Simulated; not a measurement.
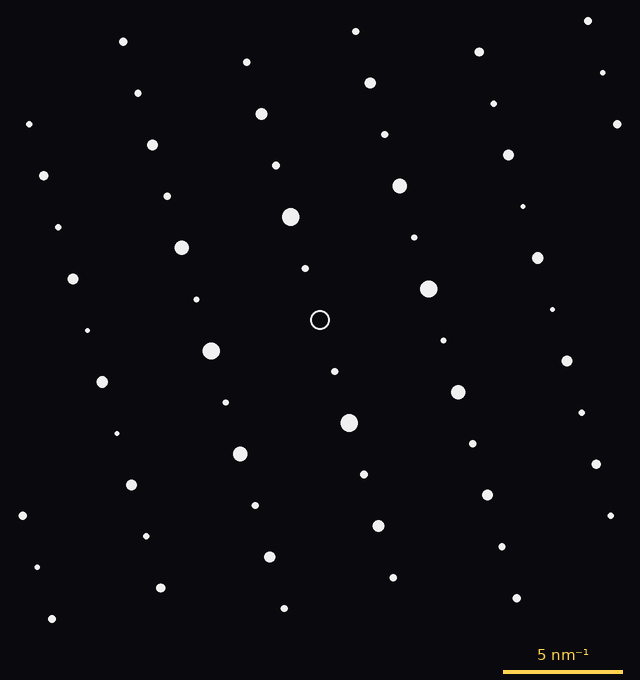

Simulated selected-area electron diffraction pattern (200 kV, kinematic approximation, thin crystal, B = 0.3 Å² for all atoms).

It belongs to Ni, space group Fmmm (No. 69), a = 2.47 Å, b = 4.19 Å, c = 8.85 Å. Structure: the geometry relaxed with DFT PBE, scalar-relativistic, plane waves, PAW; the starting structure was generated, so it need not be a known form of this composition.

**Which low-index zone axis gives this pattern?**

The spots form a rectangular net whose two shortest vectors correspond to d = 4.43 Å and 2.09 Å, 90.0° apart. They index as 0 0 2 (weak) and 0 2 0, so the zone axis is ±[100].

Cost: the PBE cell relaxation behind this (2 atoms in its input) needed 13 min of wall time on one thread (processor not recorded). The program was a development build.
